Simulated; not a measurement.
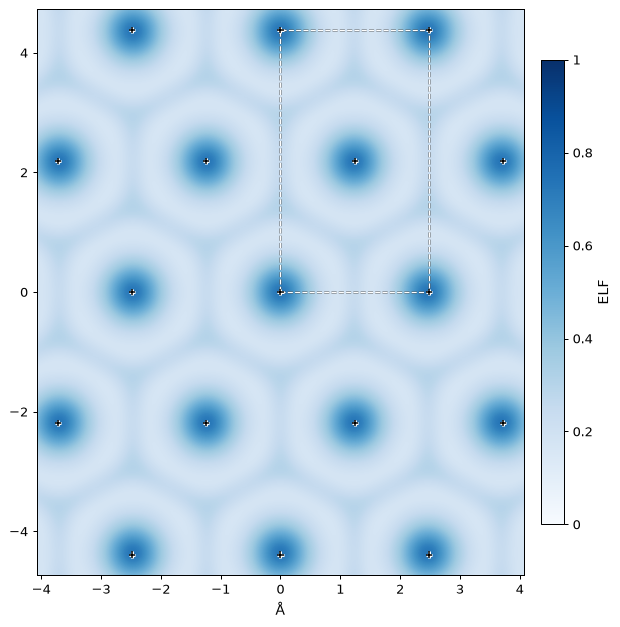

The ELF on a plane through atoms (crosses mark nuclei in the plane).

Level of theory: DFT, PBE, plane waves (420 eV) with PAW, scalar-relativistic.

Candidates:
A. Co, a = 2.49 Å, b = 2.49 Å, c = 4.03 Å, α = 90.01°, β = 89.98°, γ = 120.00°. Space group P6₃/mmc; set up as Co, beta-Sn type; a generated structure, not necessarily the stable one; a base cell at its own volume; spin-polarised.
B. Ni, a = 2.48 Å, b = 4.39 Å, c = 4.32 Å, α = 90.00°, β = 102.03°, γ = 90.00°. Space group C2/c; set up as Ni, beta-Sn type; a generated structure, not necessarily the stable one; changed on purpose from its base cell (volume × 1.04); computed pressure about −7 GPa in this cell; spin-polarised.

Which candidate gave the map?

Answer. Candidate B: Ni on the (001) plane of the conventional cell, which holds Ni. Ni–Ni (2.48 Å): the ELF is about 0.25 at the midpoint; no shared electron pair shows on this line. Ni–Ni (2.52 Å): the ELF is about 0.25 at the midpoint: no shared electron pair shows on this line.

Run times: of two timed runs behind this (PBE equation of state; inputs of 2 atoms), the shorter needed 2.1 min of wall time and the longer 2.2 min, on one thread of Intel Xeon Platinum 8259CL (Skylake/Cascade Lake). The hosts were shared with other jobs. The program was a development build.
